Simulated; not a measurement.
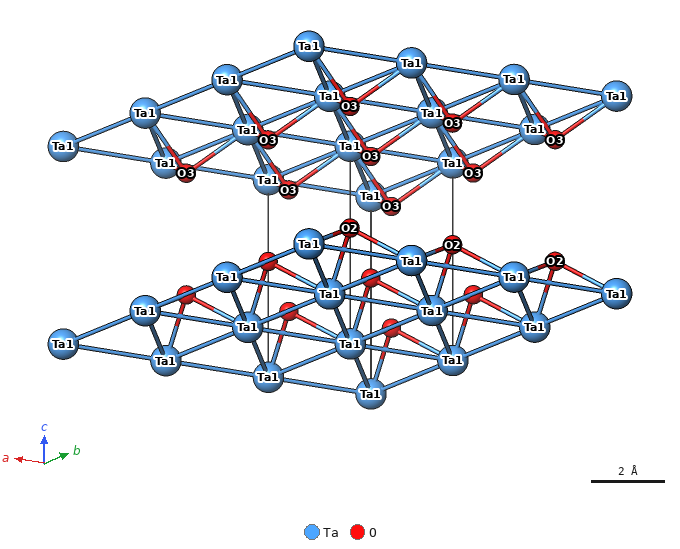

Fig. 1: The structure as given in the input (ball-and-stick view of the cell of the calculation, repeated 3 × 3 × 1, seen at an oblique angle; atoms are numbered from 1 in the order of the input).

Band-structure calculation, with input and output: TaO₂ (part 1 of 2)

- system: TaO₂ (3 atoms in the cell)
- method: DFT, PBE, PAW with the program's default frozen-core files, scalar-relativistic, no spin polarisation

It belongs to a series of runs on one base structure; here: PAW files in place of LAPW. Figures and captions count atoms from 1; the log counts them from 0 in places.

**Output**
```
Ta: output.efg is read without spin–orbit coupling, which moves field gradients at and beside such atoms by some per cent and up to a factor of two; PAW files take it under magnetization.noncollinear and magnetization.spin_orbit
Engine: dft, x86_64-unknown-linux-gnu
Pseudopotentials: kind: paw
Pseudopotential: Ta, paw, valence charge 13, recommended cutoff 420 eV (normal), Ta.paw
Pseudopotential: O, paw, valence charge 6, recommended cutoff 420 eV (normal), O.paw
Functional definition: PBE
  parameter kappa = 0.804
  parameter beta = 0.06672455060314922
  exchange = pbe_x(kappa = kappa, mu = beta*pi^2/3)
  correlation = pbe_c(beta = beta)
Crystal: 3 atoms, lattice volume = 47.129 Å³
Basis set: ecut = 420 eV, 909 PW (Γ), exchange–correlation on 40×40×90 points (8 copies of the dense FFT grid, shifted against one another)
Bands: 17, of which v1, the nominal top of the filled ones, is band 13 counted from 1 (12 counted from 0)
Symmetry: 12 space group operations
Space group: P-6m2 (ITA 187), of the structure as read, at distance tolerance 3.6e-5 Å
k-points: 108 of 1575 (time reversal used)
Non-local potential: Ta, projectors of the file, l = 0: 3, l = 1: 2, l = 2: 2, l = 3: 1
Non-local potential: O, projectors of the file, l = 0: 2, l = 1: 2, l = 2: 1
PAW form: soft (Blöchl's): semilocal exchange-correlation on the pseudo side does not see the compensation charge
PAW one-centre angular grid: Ta, 590 points (default); XC on 64 Gauss nodes
PAW one-centre angular grid: O, 110 points (default); XC on 64 Gauss nodes
Initial density: superposition of atomic densities (neutral atoms: chi_scale 0, normalization atom), corrected by the library's trained network
Initial wavefunctions: pseudopotential atomic-orbital guess
Functional: x = pbe(κ = 0.804, μ = 0.2195149727645171), c = pbe(β = 0.06672455060314922)
SCF iter   1: F=—  HF=-11069.077236 eV  |F-HF|=—  |Δ(HF+E_count)|=         —  Δρ=5.79e-3  dr2=7.71e-3  ethr=1.77e-3  ⟨swp⟩=6.5  Hψ=10452  notcnv=0
preconditioner: auto → LDOS  [metal: Δε(μ)=0.009 eV  Ē_g=11.999 eV  σ=0.030 eV  W_gap=0.08  n_scr=10 (ndim 8)  ℏωp=22.3 eV  f_vac=0.278  D(μ)=3.96/eV (n_scr^D=36)  β→1.0]
SCF iter   2: F=—  HF=-11069.079202 eV  |F-HF|=—  |Δ(HF+E_count)|=   1.97e-3  Δρ=1.67e-3  dr2=4.85e-4  ethr=3.08e-5  ⟨swp⟩=2.5  Hψ=4004  notcnv=0  defer=20
SCF iter   3: F=—  HF=-11069.079762 eV  |F-HF|=—  |Δ(HF+E_count)|=   5.60e-4  Δρ=7.25e-4  dr2=1.46e-4  ethr=1.94e-6  ⟨swp⟩=2.0  Hψ=2589  notcnv=0  defer=20
SCF iter   4: F=—  HF=-11069.079861 eV  |F-HF|=—  |Δ(HF+E_count)|=   9.93e-5  Δρ=3.02e-4  dr2=2.03e-5  ethr=5.84e-7  ⟨swp⟩=2.0  Hψ=2564  notcnv=0  defer=20
SCF iter   5: F=—  HF=-11069.079920 eV  |F-HF|=—  |Δ(HF+E_count)|=   5.92e-5  Δρ=9.56e-5  dr2=1.63e-6  ethr=8.14e-8  ⟨swp⟩=2.1  Hψ=2890  notcnv=0  defer=20
SCF iter   6: F=—  HF=-11069.079922 eV  |F-HF|=—  |Δ(HF+E_count)|=   1.96e-6  Δρ=3.48e-5  dr2=2.94e-7  ethr=6.50e-9  ⟨swp⟩=2.0  Hψ=2648  notcnv=0  defer=20
SCF iter   7: F=-11069.079923 eV  HF=-11069.079923 eV  |F-HF|=2.70e-8  |Δ(HF+E_count)|=   4.30e-7  Δρ=1.55e-5  dr2=9.71e-8  ethr=4.00e-10  ⟨swp⟩=13.0  Hψ=14875  notcnv=0
SCF 1 converged in 7 iterations: F = -11069.079923 eV  dr2 = 9.71e-8
  greatest PAW one-centre occupation: 0.999 electrons in one spin orbital (limit 2), on the Ta atom at site 0 (counted from 0), in its partial waves of l = 0
```

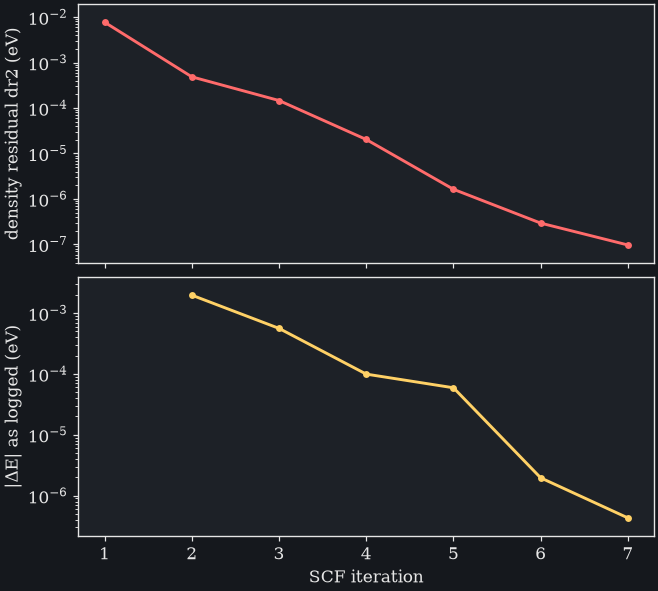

Fig. 2: Convergence of the self-consistent field: density residual dr2 and size of the energy change against the SCF iteration. The residual falls at every step.

```
NSCF: frozen V_eff on 113 k-points
SCF converged after 7 iterations
Free energy (F): -11069.079923 eV
Harris-Foulkes:  -11069.079923 eV  (|F-HF|=2.70e-8)
Internal energy: -11069.068532 eV  (E = F + TS)
E sigma→0 (E₀):  -11069.074228 eV
Entropy (-TS):   -0.011390 eV (-3.797 meV/atom)
Fermi energy:    7.341891 eV
--- Per-component energies (eV) ---
  E_band       = -291.428415
  E_kinetic    = 715.099372
  E_local      = -2760.170649  (includes V_loc(G=0)·N_el)
  E_nonlocal   = 110.060967
  E_hartree    = 1109.709080
  E_xc         = -365.534525
  E_vxc        = -391.645983  (∫ρ·V_xc dr)
  E_paw        = -8712.519145  (= ΣΔE_a)
  E_vpaw       = -184.197584  (= ΣTr[D̂ρ^β])
  E_aug_tail   = 0.005177  (compensation charges beyond the density's cutoff)
  E_ewald      = -1165.718810
  E_smearing   = -0.011390  (= −TS)
  E_closure    = -0.000000  (closes the sum)
  Σ components = -11069.079923   (vs F -11069.079923, Δ=0.00e0)
--- Forces (eV/Å), atoms counted from 1 ---
  atom   1  Ta     0.00000000    -0.00000000     0.00000000
  atom   2  O      0.00000000    -0.00000000    -0.00090278
  atom   3  O      0.00000000    -0.00000000     0.00090278
  max |Σ_I F_I| component: 2.78e-16 eV/Å
--- Stress (GPa, compression-positive) ---
       -0.030419       0.000000       0.000000
        0.000000      -0.030419       0.000000
        0.000000       0.000000       0.018661
  P = ⅓ Tr σ = -0.0141 GPa (-0.141 kbar)
--- PAW observables at the nuclei: V_zz in 10²¹ V/m², potentials from the cell's mean, atoms counted from 1 ---
  atom   1  Ta V_zz =    +9.249162   η = 0.0000   by run symmetry: allowed
            electrostatic potential = -14485.288744 V   contact ρ = 8154457.393048 e/Å³
  atom   2  O  V_zz =    -4.320988   η = 0.0000   by run symmetry: allowed
            electrostatic potential = -623.374851 V   contact ρ = 2158.479333 e/Å³
  atom   3  O  V_zz =    -4.320988   η = 0.0000   by run symmetry: allowed
            electrostatic potential = -623.374851 V   contact ρ = 2158.479333 e/Å³
--- Band table (eV; the first three rows and the last of 108) ---
  k-point 0: bands = ["-61.1283", "-27.8381", "-27.2550", "-27.2550", "-12.4925", "-10.4336", "0.5875", "2.3520", "2.3520", "3.7221", "3.7221", "5.2742", "9.0458", "10.6979", "11.1672", "11.1672", "11.8751"]
  k-point 1: bands = ["-61.1283", "-27.8381", "-27.2550", "-27.2550", "-12.4908", "-10.4365", "0.6109", "2.3526", "2.3526", "3.7216", "3.7216", "5.2043", "9.0980", "10.7151", "11.1687", "11.1687", "11.8744"]
  k-point 2: bands = ["-61.1283", "-27.8381", "-27.2550", "-27.2550", "-12.4871", "-10.4431", "0.6644", "2.3535", "2.3535", "3.7196", "3.7196", "5.0506", "9.2079", "10.7575", "11.1717", "11.1717", "11.8726"]
  k-point 107: bands = ["-61.0528", "-28.0495", "-27.8486", "-27.5762", "-11.0132", "-11.0066", "0.7208", "2.0005", "2.6253", "2.8067", "3.9670", "4.8716", "7.3093", "10.0550", "12.9661", "13.8611", "14.1716"]
--- Löwdin populations: 3 sites ---
  site symbol       q [e]
     0     Ta     11.6783
     1      O      6.5905
     2      O      6.5905
  spilling = 0.005629 (of n_electrons = 25.000000)
--- Bader charges: 3 sites ---
  site symbol  charge [e]  shift [e]
     0     Ta      2.2593     0.0026
     1      O     -1.1296     0.0013
     2      O     -1.1296     0.0013
  estimated error of the sums over rays = 5.8e-4 e
```

**File dos.tsv**
```
# E-E_F[eV]	g_bin_mean(E)[states/eV]	N(E)
# format = dft-dos/2
# fermi_ev = 7.341891
# fermi_mp_grid = 15 15 7
# fermi_mp_shift = 0 0 0
# tetrahedron_fermi_ev = 7.329427
# g_bin_mean(E): the states in a bin one row spacing wide, centred on E, divided by that spacing. States that the method places at a single energy (under output.dos.method: tetrahedron, those of a tetrahedron whose four corners have one energy) are counted whole in the row whose bin holds that energy (on the edge of two bins, in the lower row). The sum of g_bin_mean over a run of rows, times the row spacing, is the number of states from half a spacing under the first of them to half a spacing over the last (a plain sum, not the trapezoid rule).
-14.000000	0.000000e0	1.200000e1
-13.800000	0.000000e0	1.200000e1
-13.600000	0.000000e0	1.200000e1
-13.400000	0.000000e0	1.200000e1
-13.200000	0.000000e0	1.200000e1
-13.000000	0.000000e0	1.200000e1
-12.800000	0.000000e0	1.200000e1
-12.600000	0.000000e0	1.200000e1
-12.400000	0.000000e0	1.200000e1
-12.200000	0.000000e0	1.200000e1
-12.000000	0.000000e0	1.200000e1
-11.800000	0.000000e0	1.200000e1
-11.600000	0.000000e0	1.200000e1
-11.400000	0.000000e0	1.200000e1
-11.200000	0.000000e0	1.200000e1
-11.000000	0.000000e0	1.200000e1
-10.800000	0.000000e0	1.200000e1
-10.600000	0.000000e0	1.200000e1
-10.400000	0.000000e0	1.200000e1
-10.200000	0.000000e0	1.200000e1
-10.000000	0.000000e0	1.200000e1
-9.800000	0.000000e0	1.200000e1
-9.600000	0.000000e0	1.200000e1
-9.400000	0.000000e0	1.200000e1
-9.200000	0.000000e0	1.200000e1
-9.000000	0.000000e0	1.200000e1
-8.800000	0.000000e0	1.200000e1
-8.600000	0.000000e0	1.200000e1
-8.400000	0.000000e0	1.200000e1
-8.200000	0.000000e0	1.200000e1
-8.000000	0.000000e0	1.200000e1
-7.800000	0.000000e0	1.200000e1
-7.600000	0.000000e0	1.200000e1
-7.400000	0.000000e0	1.200000e1
-7.200000	0.000000e0	1.200000e1
-7.000000	0.000000e0	1.200000e1
-6.800000	3.932842e-1	1.200000e1
-6.600000	2.739104e0	1.233447e1
-6.400000	3.885336e0	1.295341e1
-6.200000	2.980365e0	1.388886e1
-6.000000	1.424092e0	1.404804e1
-5.800000	1.310413e0	1.442217e1
-5.600000	2.728669e0	1.480637e1
-5.400000	2.390070e0	1.537082e1
-5.200000	1.999009e0	1.574340e1
-5.000000	4.299461e0	1.626556e1
-4.800000	4.368945e0	1.751744e1
-4.600000	2.401804e0	1.788966e1
-4.400000	1.812268e0	1.837850e1
-4.200000	3.951817e0	1.886167e1
-4.000000	4.651117e0	1.983023e1
-3.800000	4.024691e0	2.063242e1
-3.600000	3.043143e0	2.144013e1
-3.400000	1.596412e0	2.188640e1
-3.200000	0.000000e0	2.200000e1
-3.000000	0.000000e0	2.200000e1
-2.800000	0.000000e0	2.200000e1
-2.600000	0.000000e0	2.200000e1
-2.400000	6.799375e-1	2.201687e1
-2.200000	5.326848e0	2.252033e1
-2.000000	3.984266e0	2.372751e1
-1.800000	8.948976e-3	2.400000e1
-1.600000	0.000000e0	2.400000e1
-1.400000	0.000000e0	2.400000e1
-1.200000	0.000000e0	2.400000e1
-1.000000	0.000000e0	2.400000e1
-0.800000	0.000000e0	2.400000e1
-0.600000	0.000000e0	2.400000e1
-0.400000	1.409062e-1	2.400000e1
-0.200000	2.964204e0	2.426651e1
0.000000	3.435112e0	2.504988e1
0.200000	1.093382e0	2.546666e1
0.400000	4.778301e-1	2.557890e1
0.600000	3.786217e-1	2.566129e1
0.800000	3.326564e-1	2.573245e1
1.000000	2.864483e-1	2.579411e1
1.200000	2.556734e-1	2.584812e1
1.400000	2.512856e-1	2.589768e1
1.600000	2.439957e-1	2.594687e1
1.800000	1.368729e-1	2.599039e1
2.000000	3.011508e-3	2.600000e1
2.200000	0.000000e0	2.600000e1
2.400000	0.000000e0	2.600000e1
2.600000	9.931355e-5	2.600000e1
2.800000	1.819671e-1	2.600897e1
3.000000	3.262708e-1	2.607031e1
3.200000	3.557040e-1	2.613581e1
3.400000	5.252220e-1	2.621570e1
3.600000	7.039613e-1	2.634636e1
3.800000	1.166799e0	2.649789e1
4.000000	2.962347e0	2.688392e1
4.200000	4.116243e0	2.763142e1
4.400000	5.112869e0	2.865656e1
4.600000	3.707285e0	2.945082e1
4.800000	2.281783e0	3.005252e1
5.000000	2.807802e0	3.057835e1
5.200000	2.228075e0	3.107411e1
5.400000	2.083638e0	3.152366e1
5.600000	1.473029e0	3.188612e1
5.800000	1.169940e0	3.212382e1
6.000000	1.220014e0	3.235936e1
6.200000	1.298088e0	3.261365e1
6.400000	1.420047e0	3.289017e1
6.600000	1.665543e0	3.316547e1
6.800000	3.193275e0	3.372668e1
7.000000	0.000000e0	3.400000e1
7.200000	0.000000e0	3.400000e1
7.400000	0.000000e0	3.400000e1
7.600000	0.000000e0	3.400000e1
7.800000	0.000000e0	3.400000e1
8.000000	0.000000e0	3.400000e1
```

Run time: the run behind this (3 atoms in its input) took 57 s on one thread of AMD EPYC 7R43 (Zen 3), with a peak memory of 0.49 GiB. Launch command: `dft run input.yaml --threads 1 --pin off --max-ram 3072MiB --backend cpu --events-out ev --progress --plain --runs-dir out`. The host was shared, so the time is rough. The program was a development build.
